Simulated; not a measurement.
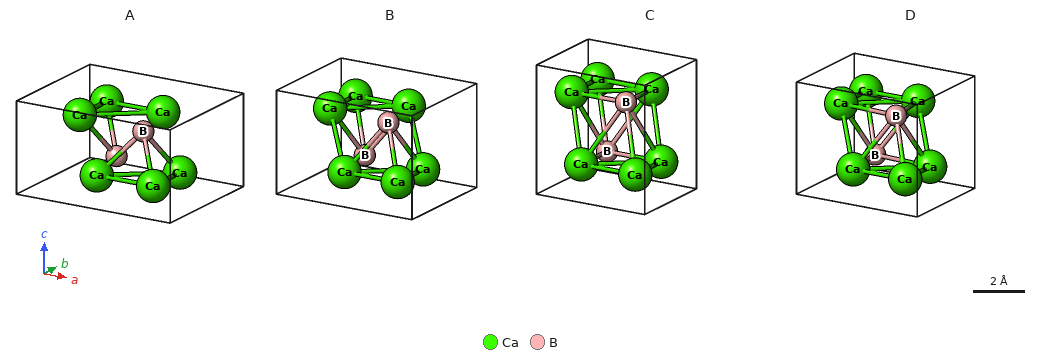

4 geometries from one relaxation of crystalline Ca$_{3}$B (built on the Ni3Sn (D0_19)_194 type) (coarse preliminary run), in shuffled order. The picture is a ball-and-stick view of the cell of the calculation, seen slightly off an axis.

Case: Ni3Sn (D0_19) type (P6_3/mmc, No. 194).

Method: DFT PBE, scalar-relativistic, plane waves, PAW. (plane-wave cutoff 420 eV; k-point mesh 3 × 3 × 4; occupations gaussian; smearing width 0.1 eV; no spin polarisation; cell and atoms relaxed; force threshold 0.04 eV/Å; at most 70 steps)

### Order the frames from highest to lowest energy.

C, D, B, A. They are steps 0, 4, 8, 15, at +263 meV per atom, +82.7 meV per atom, +36.7 meV per atom relative to the last. Over 13 accepted moves (15 points after the start) the energy falls by 263 meV per atom. Largest force component: 1.4 eV/Å at the start, 0.0023 eV/Å at the end. Pressure: 3.47 GPa at the start and 0.25 GPa at the end. The SCF was repeated twice at an unchanged geometry on a basis and grid sized afresh for the cell, which shifted the energy by 10.0 meV per atom at most. The largest moves relative to the cell, 0.70 Å, are those of Ca atoms. B stays in place. The volume changes by +45.2 %, with a = b 6.431 → 9.125 Å (+41.9 %), c 5.162 → 3.723 Å (−27.9 %). Among the contacts that change: Ca–Ca 3.222 → 5.778 Å, B–Ca 3.215 → 4.616 Å, Ca–Ca 3.181 → 3.820 Å, B–Ca 3.177 → 2.683 Å. Near contacts open: Ca–Ca (3.22 → 5.78 Å). Among the angles between lasting bonds that change: B–Ca–B 108.7° → 87.9°, Ca–B–Ca 108.7° → 87.9°, Ca–B–Ca 60.7° → 77.2°. The space group stays P6_3/mmc (No. 194). Cost: 68 s on 1 thread of Arm Neoverse V2, with other jobs on the host, peak memory 0.46 GiB.
